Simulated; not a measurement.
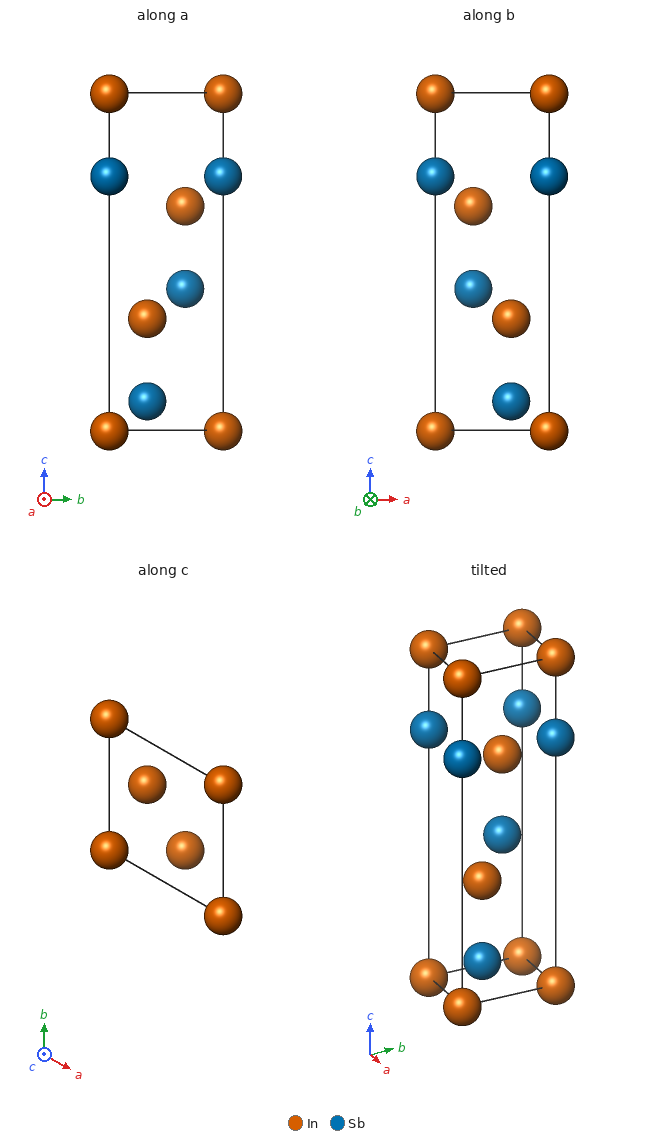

The image is a spheres-only drawing of a crystal, viewed along the a axis, along the b axis, along the c axis and slightly off an axis. The conventional unit cell is outlined; an atom on or near a face, edge or corner is repeated at each equivalent position.

Lattice parameters: a = 4.499 Å, b = 4.499 Å, c = 11.556 Å, α = 90.00°, β = 90.00°, γ = 120.00°. Put a along x and b in the xy plane.

**Reconstruct the structure as a POSCAR file, with free fractional coordinates to two decimals.**

```
In Sb
1.0
     4.499    0.000    0.000
    -2.249    3.896    0.000
     0.000    0.000   11.556
In Sb
3 3
Direct
  0.6667 0.3333 0.33
  0.3333 0.6667 0.66
  0.00 0.00 0.00
  0.6667 0.3333 0.09
  0.3333 0.6667 0.42
  0.00 0.00 0.75
```

Starting structure: a structure type filled with these elements by a generator (whether the compound takes this form wasn't checked). The cell was then strained or its atoms displaced on purpose. A calculation with the program used it as input.

The r2SCAN single point behind this (2 atoms in its input) needed 4.3 s on 2 threads of AMD EPYC 7R13 (Zen 3), with a peak memory of 0.71 GiB. The host was shared, so the time is rough. The program was a development build.
